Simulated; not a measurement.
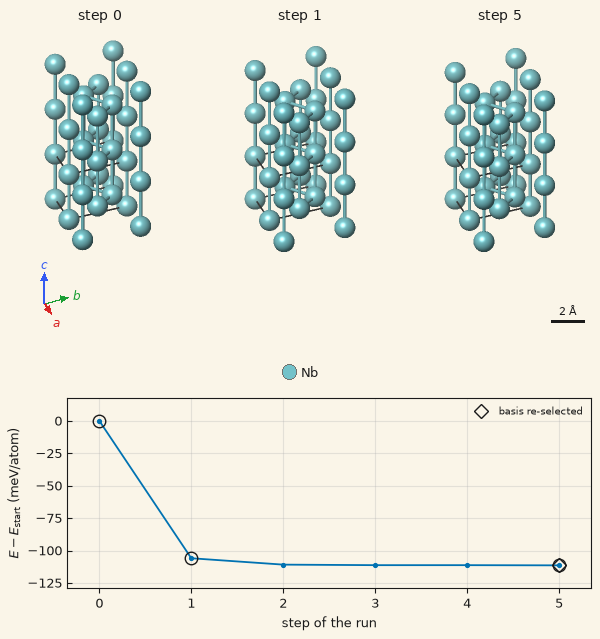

Frames of a relaxation of a crystal of Nb (a generated structure, set up in P6/mmm), marked on the history of the run. Style: ball-and-stick. Shown: the cell of the calculation, repeated 2 × 1 × 3 with one cell outlined, slightly off an axis.

Phase: omega (AlB2-type).

All numbers below come from DFT, PBE, plane waves (420 eV) with PAW, scalar-relativistic. Settings: plane-wave cutoff 420 eV; k-point mesh 8 × 8 × 11; occupations fermi dirac; smearing width 0.1 eV; no spin polarisation; cell and atoms relaxed; force threshold 0.01 eV/Å; at most 60 steps.

> Describe the path.

Over 4 accepted moves (5 points after the start) the energy falls by 111 meV per atom. All forces vanish by symmetry, so only the cell relaxes. The pressure goes from 5.33 to 0.00 GPa. At 1 point the geometry stayed and the basis and grid were re-selected for the new cell (energy shift of 0.1 meV per atom at most each time). The atoms keep their places relative to the cell (all moves are under 0.005 Å). The drawn cell changes as follows: a = b 4.666 → 4.883 Å (+4.7 %), c 2.860 → 2.688 Å (−6.0 %); the volume changes by +2.9 %. Near-neighbour distances that change, for instance: Nb–Nb 2.860 → 2.688 Å, Nb–Nb 2.694 → 2.819 Å, Nb–Nb 3.050 → 3.123 Å. The space group stays P6/mmm (No. 191). Cost: 33 s on 1 thread of Intel(R) Xeon(R) Platinum 8259CL CPU @ 2.50GHz (Skylake/Cascade Lake), with other jobs on the host, peak memory 0.56 GiB. Energy changes below include the shifts from bases selected anew. From step 0 to 1: volume +4.9 %, energy −106 meV per atom. From step 1 to 5: volume −1.9 %, energy −5.5 meV per atom.

```csv
step,"E − E(0), meV/atom","pressure, GPa","volume, Å³/atom",note
0,0.00,5.33,17.975,
1,-105.97,-3.12,18.858,
2,-110.89,-0.02,18.512,
3,-111.30,-0.05,18.505,
4,-111.30,0.00,18.500,
5,-111.44,0.00,18.500,"same geometry, new basis"
```
